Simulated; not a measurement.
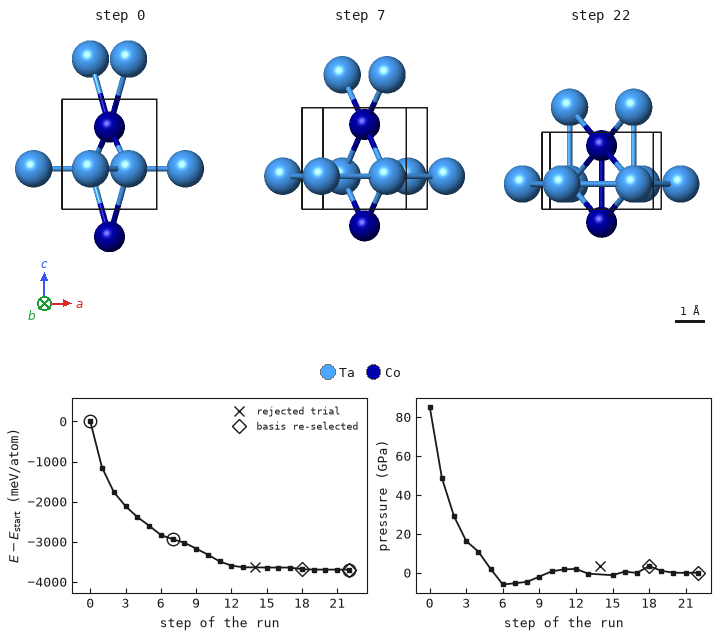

Frames of a relaxation of solid Ta₂Co (a generated structure, set up in Cmm2) (coarse preliminary run), marked on the history of the run. Style: ball-and-stick. Shown: the cell of the calculation, along the b axis.

The calculation used DFT PBE, scalar-relativistic, plane waves, PAW.

Input
```yaml
crystal:
  lattice:
    - [1.93357369, -3.39553394, 0.0]
    - [1.93357369, 3.39553394, 0.0]
    - [0.0, 0.0, 3.88501375]
  atoms:
    - { symbol: Ta, position: [0.29951741, 0.70048259, 0.36779911] }
    - { symbol: Ta, position: [0.70048259, 0.29951741, 0.36779911] }
    - { symbol: Co, position: [0.5, 0.5, 0.74785878], spin: 3.0 }
basis:
  ecutwfc: 420
kpoints:
  mp_grid: { grid: [6, 6, 4] }
hamiltonian:
  xc: pbe
scf:
  occupations: { method: gaussian, width: 0.1 }
  lower_state_search: "off"
output:
  forces: true
  stress: true
  eigenvalues: true
  populations: true
magnetization:
  spin_polarized: true
relax:
  adjacent_minimum: "off"
  f_tol: 0.04
  max_steps: 70
  cell: { stress_tol: 0.4 }
```

Command:
```bash
dft run input.yaml --threads 4 --pin off --max-ram 8192MiB --backend cpu --events-out ev --progress --plain --runs-dir out
```

Question: Describe the path.

Answer: After 19 accepted moves (22 points after the start) the energy has fallen by 3694 meV per atom. The largest force component goes from 9.9 to 0.0038 eV/Å. Pressure: 85.40 GPa at the start and 0.04 GPa at the end. The line search rejected the trial step at point 14 of the run, counted from 0. The SCF was repeated twice at an unchanged geometry on a basis and grid sized afresh for the cell, which shifted the energy by 41.9 meV per atom at most. The largest moves relative to the cell, 0.82 Å, are those of Ta1 and Ta2. Ta2 goes along [2 −2 −1]. By element the largest moves are Ta 0.82 Å, Co 0.22 Å. The volume changes by −4.5 %, with a = b 3.907 → 4.420 Å (+13.1 %), c 3.885 → 2.716 Å (−30.1 %), γ 120.7° → 113.4°. Some distances before and after: Ta1–Ta2 2.723 → 4.584 Å, Ta1–Ta2 (another image) 4.068 → 2.802 Å, Co3–Co3 3.885 → 2.716 Å, Ta1–Ta1 3.885 → 2.716 Å. New bonds form: Ta1–Ta2 (4.07 → 2.80 Å). Among the angles between lasting bonds that change: Ta1–Co3–Ta2 59.0° → 118.7°, Co3–Ta1–Co3 107.8° → 61.3°, Ta1–Co3–Ta1 107.8° → 61.3°. The space group (tolerance 0.01 Å) goes from Cmm2 (No. 35) to Cmmm (No. 65). The program noted that the starting moments weren't kept. The run may lie on a higher electronic state than the lowest, so the end point isn't shown to be the ground-state structure. From step 0 to 7: Ta atoms move most (0.44 Å), volume +6.9 %, energy −2935 meV per atom. From step 7 to 22: Ta atoms move most (0.30 Å), volume −10.7 %, energy −759 meV per atom.

Limits of the set-up: the k-point mesh is coarse for a cell with partly filled bands.

The PBE cell relaxation behind this (3 atoms in its input) took 4.4 min of wall time on 4 threads of Intel Xeon at 2.5 GHz (Skylake/Cascade Lake), with a peak memory of 0.51 GiB. The host was shared with other jobs. The program was a development build.
